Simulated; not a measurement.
The input:

```
crystal:
  lattice:
    - [2.0893417, 3.77529318, 0.01583677]
    - [-2.19734964, 3.83765177, -0.01221472]
    - [0.03313607, 0.00247018, 5.12932817]
  atoms:
    - { symbol: H, position: [0.686338, 0.657872, 0.948413] }
    - { symbol: Sn, position: [0.333671, 0.310235, 0.450343] }
    - { symbol: Sr, position: [0.925409, 0.067455, 0.021729] }
    - { symbol: Ga, position: [0.590273, 0.735185, 0.534383] }
kpoints:
  mp_grid: { grid: [5, 5, 4], shift: [0.5, 0.5, 0.0] }
magnetization:
  spin_polarized: false
scf:
  occupations: { method: fermi_dirac }
  lower_state_search: "off"
  max_iter: 200
hamiltonian:
  pseudopotentials: { kind: paw }
  xc: r2scan
basis:
  ecutwfc: 500
  fft_grid_basis: typed
output:
  forces: true
  stress: true
  eigenvalues: true
  bader: true
  populations: true
  elf: true
  write_potential: true
  volumetric_format: npy
  dos:
    e_range: [-12, 8]
    de: 0.05
    projected: { site_lists: { Ga: [Ga], H: [H], Sn: [Sn], Sr: [Sr] } }
checkpoint:
  read: saved_state
```

What Bader charges does it give?

The Bader charges are Sr +1.40 e, Ga +0.02 e, H −0.65 e and Sn −0.77 e. Summed over the cell, Sr gives up most (1.4 e) and Sn takes most (0.8 e).

The structure was built from a prototype or by substitution, so it need not be a known phase. The atoms aren't at rest in this cell (largest force 5.5 eV/Å), so the relaxed material can differ. The cell is at 7 GPa in this functional.

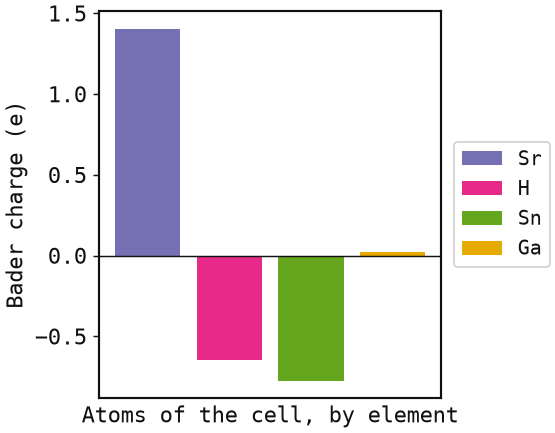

Bader charges of the atoms (positive: electrons lost).

Timing: the run behind this (4 atoms in its input) took 1.9 min of wall time on one thread (processor not recorded). The program was a development build.
